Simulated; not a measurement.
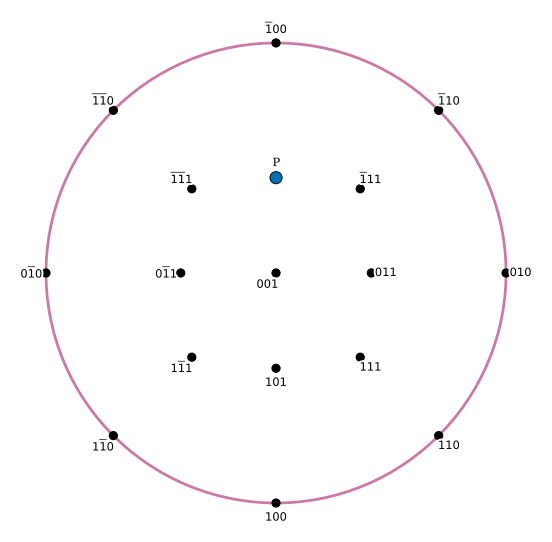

Stereographic projection of plane normals (upper hemisphere) centred on (0 0 1). Crystal: C, the geometry relaxed with DFT, PBE, PAW with the program's default frozen-core files, scalar-relativistic; the starting structure was generated, so it need not be a known form of this composition. The drawing is computed from the coordinates (standard cell, symmetry found to 0.002 Å).

a = 3.572 Å, b = 3.572 Å, c = 3.572 Å, α = 90.00°, β = 90.00°, γ = 90.00°.

Q: Index the pole marked P.

A: P is (−1 0 1), 45.0° from the centre.

Q: Which zone does the coloured great circle trace?

A: The zone [0 0 1]: its poles satisfy l = 0.

Q: What is the angle between the normals of (1 0 0) and (1 1 1), and what are their d_hkl = 1/|g|?

A: 54.7°; d = 3.572 Å and 2.062 Å.

The run behind this (2 atoms in its input) took 7.5 s (wall time) on one thread (processor not recorded). The program was a development build.
